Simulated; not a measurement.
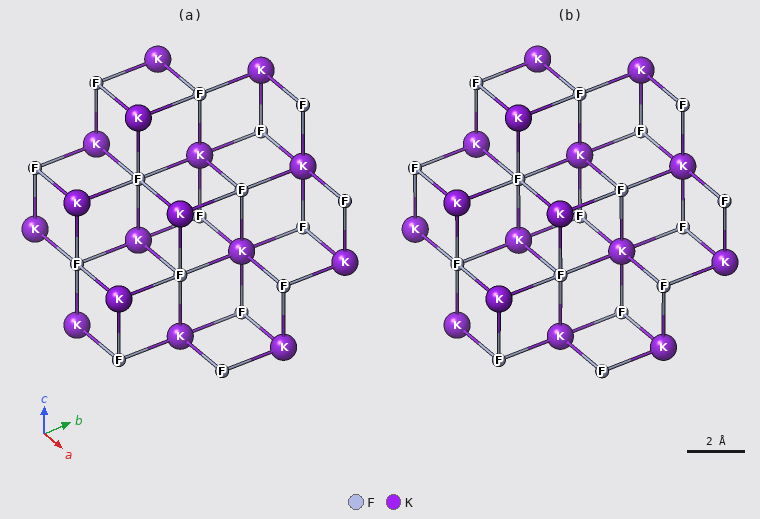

Left: perfect KF. Right: the same region with a pair of point defects, after relaxing the atoms in a supercell of 64 sites. A ball-and-stick model of the atoms within 6.0 Å of one point, in a slice 5.0 Å thick across the line of sight, seen from a free direction.

These are results of DFT, PBEsol, PAW, plane waves, not measurements. Settings: plane-wave cutoff 420 eV; k-point mesh 1 × 1 × 1; mesh shifted by (0.25, 0.25, 0.25); no spin polarisation. Fermi-Dirac smearing of 0.01 eV. The axes drawn are those of the host's conventional cell.

Q: Which defect is it?

A: A fluorine atom is replaced by potassium and a potassium atom is replaced by fluorine, the two sites 4.6 Å apart.

The charge state of the cell is 0.

Q: What does the relaxation do around it?

A: In the host the F atom has 6 K at 2.65 Å; the K atom ends with 6 F at 2.65 Å. In the host the K atom has 6 F at 2.65 Å; the F atom ends with 6 K at 2.65 to 2.66 Å. Of the host's atoms, a potassium atom moves furthest from its site, by 3.74 Å. The K atom itself moves about 2.65 Å from where it was put, the exact value depending on how a shift of the host is counted. The F atom itself moves about 4.59 Å from where it was put, the exact value depending on how a shift of the host is counted.

Timing: the PBEsol relaxation behind this (64 atoms in its input) took 36 s (wall time) on one NVIDIA GB300 GPU, with 8 threads of Arm Neoverse V2. Launch command: `dft run in.yaml --threads 8 --pin off --max-ram 118750MiB --runs-dir r --events-out ev --progress --plain --backend cuda --devices 0,`. The machine was shared, and the program was a development build.
